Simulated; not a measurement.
```yaml
crystal:
  lattice:
    - [6.46200, 0.00000, 0.00000]
    - [0.00000, 6.46200, 0.00000]
    - [0.00000, 0.00000, 6.46200]
  atoms:
    - { symbol: Te, position: [0.50000, 0.00000, 0.00000] }
    - { symbol: Te, position: [0.00000, 0.50000, 0.00000] }
    - { symbol: Te, position: [0.00000, 0.00000, 0.50000] }
    - { symbol: Te, position: [0.50000, 0.50000, 0.50000] }
    - { symbol: Pb, position: [0.00000, 0.00000, 0.00000] }
    - { symbol: Pb, position: [0.50000, 0.50000, 0.00000] }
    - { symbol: Pb, position: [0.50000, 0.00000, 0.50000] }
    - { symbol: Pb, position: [0.00000, 0.50000, 0.50000] }
```

Space group Fm-3m.

Level of theory: DFT, r2SCAN, plane-wave PAW, default files, scalar-relativistic.

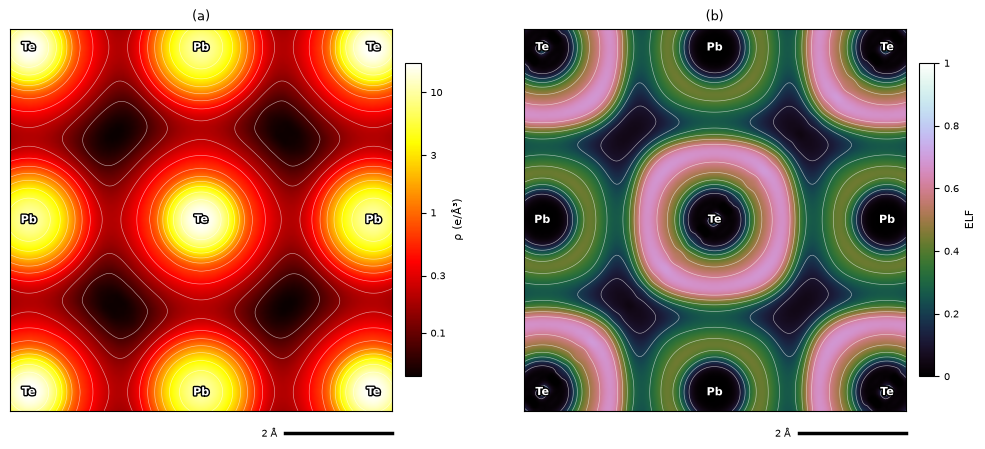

TePb. (a) valence charge density (pseudo); (b) ELF on the (001) plane of the conventional cell.

The density is the valence pseudo-density of a PAW calculation; it isn't the true density close to the nuclei.

Q: What does the map show?

A: The plane passes through Te and Pb nuclei. Te–Pb (3.23 Å): ρ is about 0.2 e/Å³ halfway; the ELF peaks at about 0.65 in the valence shell of Te, 1.3 Å from its nucleus, and drops to about 0.25 between the two atoms. Between the atoms the lowest density in this plane is 0.04 e/Å³.

Timing: the run behind this (2 atoms in its input) took 12 s on one thread of Arm Neoverse V2, with a peak memory of 0.6 GiB. Command: `dft run input.yaml --threads 1 --pin off --max-ram 3072MiB --backend cpu --events-out ev --progress --plain --runs-dir out`. The host was shared, and the program was a development build.
